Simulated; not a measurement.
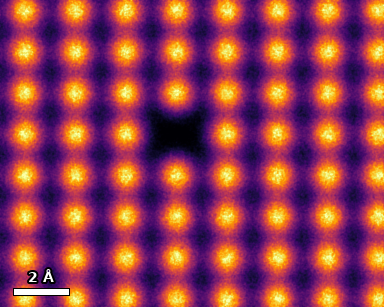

HAADF-like image of Pt (Pm-3m, No. 221) along [211]. The image is simulated as a sum over atoms of Z^1.7, blurred by a 1.07 Å probe (no channelling). Shot noise was added.

The sample is 1 repeat (6.4 Å) thick. One point defect was put into the perfect crystal, without relaxing the atoms around it. Brightness is counted from the darkest point of the image. Host structure: the input geometry of an electronic-structure calculation (not necessarily at equilibrium); the starting structure was generated, so it need not be a known form of this composition.

Where is the defect (in Å from the left and the top edge), and what does its contrast suggest?

Answer. At about 6 Å from the left and 5 Å from the top. The column has all but vanished there, which points to a vacancy or a much lighter atom. The column holds 1 atom (Pt) through the sample, and one Pt atom is missing, so its peak vanishes.

Timing: a run of the calculation behind this needed 14 s (wall time) on 2 threads of Intel Xeon Platinum 8375C (Ice Lake), with a peak memory of 0.47 GiB. The host was shared with other jobs. The program was a development build.
